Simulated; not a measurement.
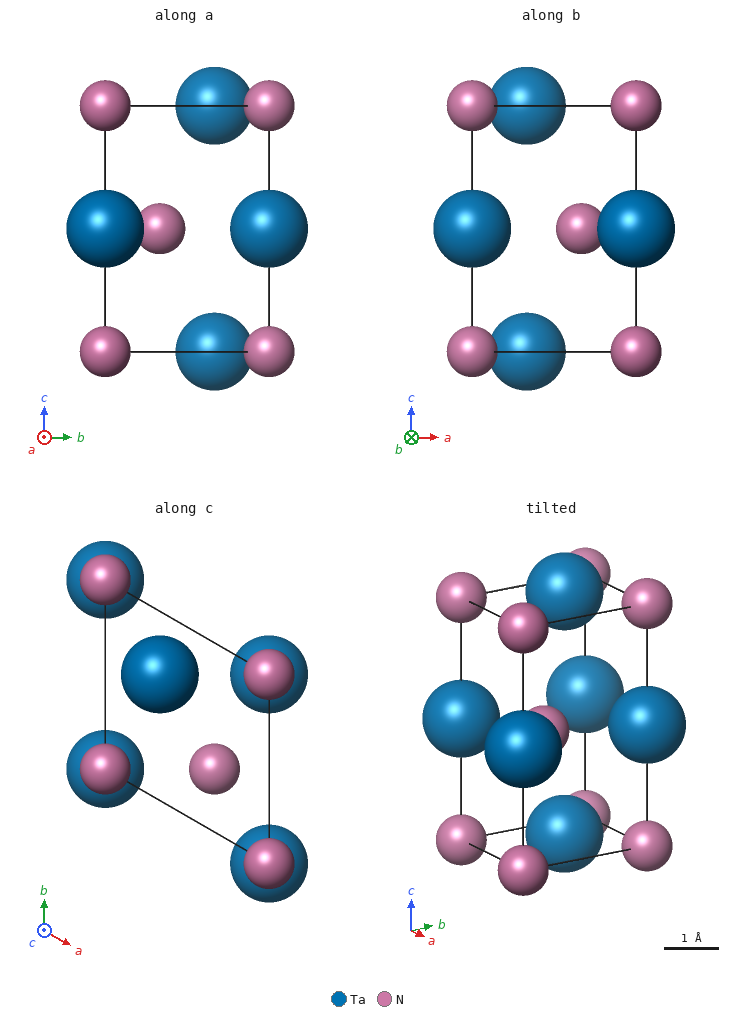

Structure drawing (spheres-only), viewed along the a axis, along the b axis, along the c axis and slightly off an axis. The conventional unit cell is drawn as a box.

Lattice parameters: a = 3.551 Å, b = 3.551 Å, c = 4.615 Å, α = 90.00°, β = 90.00°, γ = 120.00°.

Question: Write down what is shown as a table of Wyckoff sites.

Answer: Space group P-6m2 (No. 187).
```tsv
atom	site	x	y	z
Ta	1b	0.0000	0.0000	0.5000
Ta	1c	0.3333	0.6667	0.0000
N	1a	0.0000	0.0000	0.0000
N	1f	0.6667	0.3333	0.5000
```

The cell started as a structure type filled with these elements by a generator (whether the compound takes this form wasn't checked). Relaxation method: DFT PBE, scalar-relativistic, plane waves, PAW.

Cost: the PBE cell relaxation behind this (4 atoms in its input) needed 57 s on one thread of Intel Xeon 6975P-C (Granite Rapids), with a peak memory of 0.56 GiB. The host was shared, and the program was a development build.
